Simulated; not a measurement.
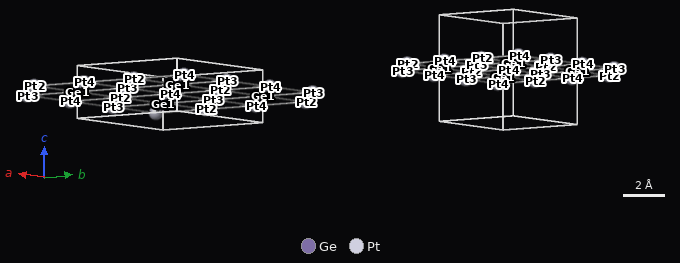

Two geometries of a crystal of GePt3 (a generated structure, set up in P6/mmm) (coarse preliminary run), drawn at one scale. One is the start of a relaxation, the other its converged end. The picture is a ball-and-stick view of the cell of the calculation, seen from a free direction.

The calculation used DFT PBE, scalar-relativistic, plane waves, PAW. (plane-wave cutoff 420 eV; k-point mesh 6 × 6 × 4; occupations gaussian; smearing width 0.1 eV; no spin polarisation; cell and atoms relaxed; force threshold 0.04 eV/Å; at most 70 steps)

**Which of the two is the end point?**

The left one is the relaxed one. The atoms keep their places relative to the cell (all moves are under 0.005 Å). The drawn cell changes as follows: a = b 4.004 → 5.394 Å (+34.7 %), c 5.400 → 2.673 Å (−50.5 %); the volume changes by −10.2 %. Among the contacts that change: Pt2–Pt2 5.400 → 2.673 Å, Ge1–Ge1 5.400 → 2.673 Å, Pt2–Pt3 2.002 → 2.697 Å, Ge1–Pt2 2.002 → 2.697 Å. The space group stays P6/mmm (No. 191). The energy falls by 11763 meV per atom in 21 accepted moves (23 points after the start). All forces vanish by symmetry, so only the cell relaxes. The pressure goes from 332.81 to 0.03 GPa. At 2 points the geometry stayed and the basis and grid were re-selected for the new cell (energy shift of 316 meV per atom at most each time).

The PBE cell relaxation behind this (4 atoms in its input) needed 2.8 min of wall time on one thread of Intel Xeon at 2.5 GHz (Skylake/Cascade Lake), with a peak memory of 0.4 GiB. Command: `dft run input.yaml --threads 1 --pin off --max-ram 2560MiB --backend cpu --events-out ev --progress --plain --runs-dir out`. The host was shared, and the program was a development build.
